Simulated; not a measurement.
```
Al Ga P
1.0
     3.86509    0.00000    0.00000
    -1.93255    3.34727    0.00000
     0.00000    0.00000   18.93399
Al Ga P
3 3 6
Direct
  0.00000 0.00000 0.00019
  0.66667 0.33333 0.33352
  0.33333 0.66667 0.66685
  0.33333 0.66667 0.16655
  0.00000 0.00000 0.49989
  0.66667 0.33333 0.83322
  0.33333 0.66667 0.04157
  0.00000 0.00000 0.37490
  0.66667 0.33333 0.70824
  0.66667 0.33333 0.20835
  0.33333 0.66667 0.54169
  0.00000 0.00000 0.87502
```

Space group R3m; started from the ordered alloy on zincblende lattice prototype, which need not be the ambient phase.

The calculation used DFT, PBEsol, plane waves, PAW.

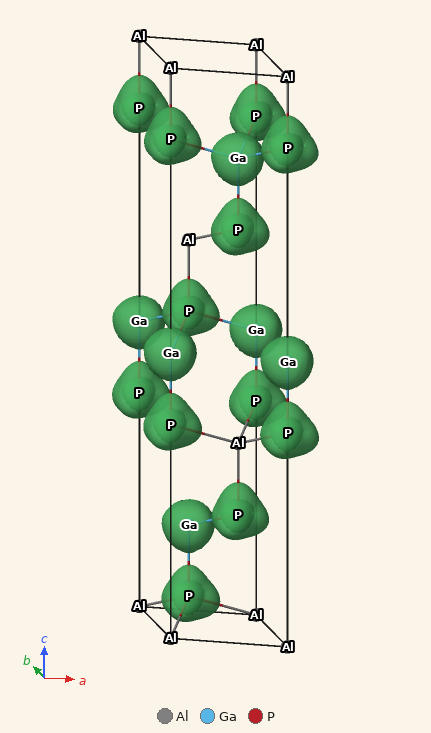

AlGaP$_{2}$. Isosurface of the valence electron density at 0.6 e/Å³ (green), seen slightly off an axis. Sticks mark near contacts.

Core electrons are frozen (PAW), and the valence fields are smoothed inside the atomic spheres.

### Which contacts does the surface bridge?

At this value the density breaks into separate islands; it holds about 50 % of the electrons treated as valence (semicore included). It bridges none of the near contacts. It is pinched off along the sampled Al–P (2.37 Å) and Ga–P (2.37 Å) contacts. On the grid the lowest density along these lines, outside the cores, is 0.39 e/Å³ (Al–P, 2.37 Å) and 0.51 e/Å³ (Ga–P, 2.37 Å).

### Does the calculation make it a metal, or give it a gap?

It is gapped, with a Kohn–Sham gap of 1.5 eV at the computed k-points (the band edges may lie off the mesh, which would make the gap smaller).

The PBEsol single point behind this (4 atoms in its input) took 1.4 s of wall time on 4 threads (processor not recorded). Launch command: `dft run input.yaml --threads 4 --pin off --max-ram 3686MiB --backend cpu --events-out ev --progress --plain --runs-dir out`. The program was a development build.
